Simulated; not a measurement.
Consider YbSn.

```xyz
2
Lattice="3.4758 0.0000 0.0000 0.0000 3.4758 0.0000 0.0000 0.0000 4.4764" Properties=species:S:1:pos:R:3 pbc="T T T"
Yb    0.0000    0.0000    0.0000
Sn    1.7379    1.7379    2.2382
```

Space group P4/mmm; a generated structure, not necessarily the stable one; built by placing these elements on a known structure type; computed without spin polarisation; no Hubbard U on the f states and no spin–orbit coupling.

Computed with an electronic-structure code, DFT PBE, scalar-relativistic, plane waves, PAW.

> Predict the valence pseudo-density and electron localisation function between the atoms.

Yb–Sn (3.32 Å): ρ at the midpoint is about 0.14 e/Å³; the ELF peaks at about 0.50 in the valence shell of Sn, 1.4 Å from its nucleus, and drops to about 0.10 between the two atoms (no localised pair shows between them).
Sn–Sn (3.48 Å): the density is about 0.14 e/Å³ at the midpoint; the ELF is about 0.40 at the midpoint.
Yb–Yb (3.48 Å): the density is about 0.08 e/Å³ at the midpoint; the ELF is about 0.05 at the midpoint: no shared electron pair shows on this line.

> Metal or insulator at this level of theory?

It has no gap at the Fermi level in this calculation.

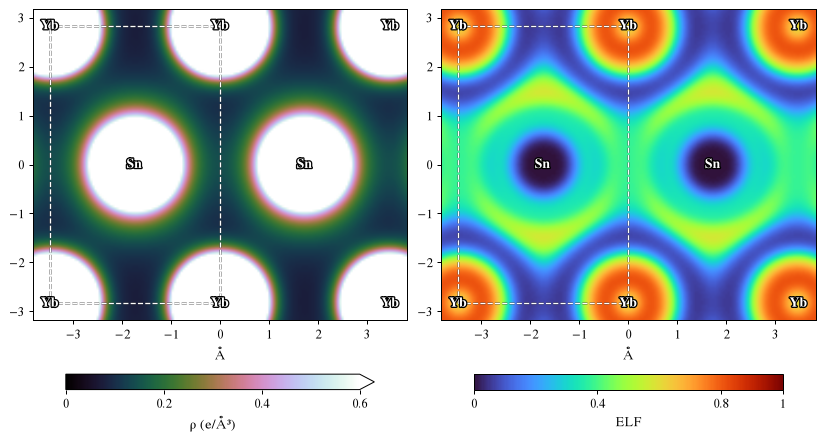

Computed valence pseudo-density and electron localisation function on the (101) plane of the conventional cell, in this order. 

The density is the valence pseudo-density of a PAW calculation; it isn't the true density close to the nuclei.

The PBE cell relaxation behind this (2 atoms in its input) took 12 s of wall time on 2 threads of AMD EPYC 9R45 (Zen 5), with a peak memory of 0.56 GiB. The command was `dft run input.yaml --threads 2 --pin off --max-ram 5632MiB --backend cpu --events-out ev --progress --plain --runs-dir out`. The host was shared, and the program was a development build.
